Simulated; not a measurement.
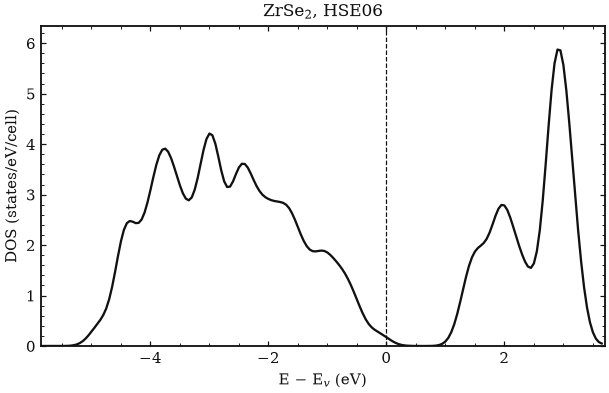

Density of states. Energies are counted from the top of the valence band. The curve is built from the levels of the k mesh with Gaussians 0.4 eV wide, which also blur the band edges.

System: ZrSe2, space group P-3m1 (No. 164), 3 atoms in the cell, 1T (CdI2) bulk type, biaxial (xy) strain +5.6%; a = 4.00 Å, b = 4.00 Å, c = 6.18 Å, α = 90.00°, β = 90.00°, γ = 120.00°.

Computed with an electronic-structure code: DFT, HSE06, plane waves, PAW, no spin polarisation, 6×6×4 k mesh.

Is there a gap at the Fermi level, and how wide?

Answer. There is a gap; over the k points computed it is 1.29 eV (indirect; the smallest direct gap is 1.57 eV).

How wide is the upper valence band?

Answer. The upper group of valence states starts about 4.9 eV under the valence-band top, with a gap beneath it; it holds about 12 electrons a cell.

The HSE06 single point behind this (3 atoms in its input) needed 90 s of wall time on 4 threads (processor not recorded). The program was a development build.
